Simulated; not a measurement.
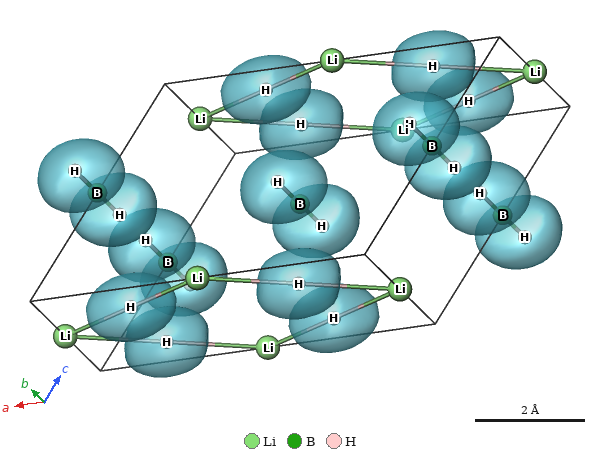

Figure 1: LiBH4. Isosurface of the ELF at 0.8 (cyan), seen at an oblique angle. Core shells and regions of very low density are left out. Sticks mark near contacts.

Space group C2/m; a structure generated by program, which may or may not match a known phase.

All numbers below come from an electronic-structure code, DFT PBE, scalar-relativistic, plane waves, PAW.

Core electrons are frozen (PAW), and the valence fields are smoothed inside the atomic spheres.

Question: What do the ELF domains correspond to?

Answer: At this value the surface marks out eight regions around hydrogen nuclei, counted in one cell of 12 atoms. Any copies at cell faces, edges or corners count once.

Values along some short contacts:
B–H (1.16 Å): the ELF peaks at about 1 between the atoms: an ordinary covalent bond to hydrogen. Li–H (1.88 Å): the ELF climbs to about 1 towards the hydrogen.

Question: Does the calculation give a band gap?

Answer: It is gapless in this calculation (a metal or semimetal).

Cost: the PBE cell relaxation behind this (6 atoms in its input) took 2.4 min on one thread of Intel Xeon at 2.5 GHz (Skylake/Cascade Lake), with a peak memory of 0.54 GiB. The host was shared, so the time is rough. The program was a development build.
